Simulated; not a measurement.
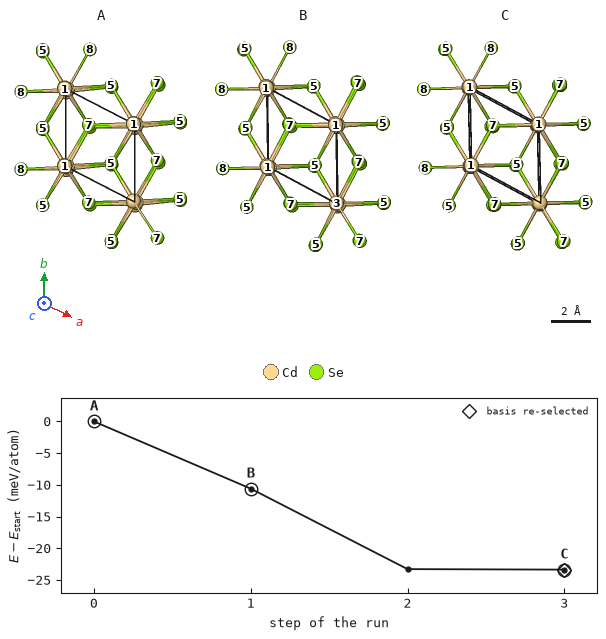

Frames of a relaxation of solid CdSe (a generated structure, set up in P1) (coarse preliminary run), marked on the history of the run. A ball-and-stick model of the cell of the calculation, reduced to other axes, seen along the c axis. Lengths and directions refer to the drawn axes.

Theory: DFT PBE, scalar-relativistic, plane waves, PAW. Set-up: plane-wave cutoff 420 eV; k-point mesh 6 × 6 × 2; occupations gaussian; smearing width 0.2 eV; no spin polarisation; cell and atoms relaxed; force threshold 0.025 eV/Å; at most 60 steps.

Describe the path.

The atom that moves furthest relative to the cell is a Cd atom (0.14 Å in a general direction near +b). By element the largest moves are Cd 0.14 Å, Se 0.12 Å. Cell: a 3.997 → 4.060 Å (+1.6 %), b 4.009 → 4.058 Å (+1.2 %), c 13.259 → 13.390 Å (+1.0 %), α 90.9° → 90.5°, β 91.0° → 90.5°, γ 117.3° → 119.6°. Volume +1.6 %. Some distances before and after: Cd–Se 2.631 → 2.856 Å, Cd–Se 3.085 → 2.921 Å, Cd–Se 3.023 → 2.890 Å, Cd–Se 2.737 → 2.867 Å. Bond angles that change, for instance: Se–Cd–Se 172.5° → 179.6°, Se–Cd–Se 96.6° → 89.9°, Cd–Se–Cd 96.6° → 89.9°. The space group, which depends on the tolerance, stays P1 (No. 1). The energy falls by 23.4 meV per atom in 2 accepted moves (3 points after the start). Largest force component: 0.89 eV/Å at the start, 0.015 eV/Å at the end. Pressure: 1.65 GPa at the start and 0.02 GPa at the end. At 1 point the geometry stayed and the basis and grid were re-selected for the new cell (energy shift of 0.1 meV per atom at most each time). Cost: 5.3 min on 1 thread of Arm Neoverse V1, on a shared host, peak memory 0.73 GiB. Energy changes below include the shifts from bases selected anew. From step 0 to 1: a Cd atom moves most (0.16 Å), volume +4.0 %, energy −10.6 meV per atom. From step 1 to 3: a Se atom moves most (0.12 Å), volume −2.3 %, energy −12.8 meV per atom.

| step | E − E(0), meV/atom | largest force component, eV/Å | pressure, GPa | volume, Å³/atom | note |
| --- | --- | --- | --- | --- | --- |
| 0 | 0.00 | 0.8891 | 1.65 | 23.594 |  |
| 1 | -10.59 | 0.4249 | -0.90 | 24.528 |  |
| 2 | -23.28 | 0.0154 | 0.03 | 23.972 |  |
| 3 | -23.36 | 0.0155 | 0.02 | 23.972 | same geometry, new basis |
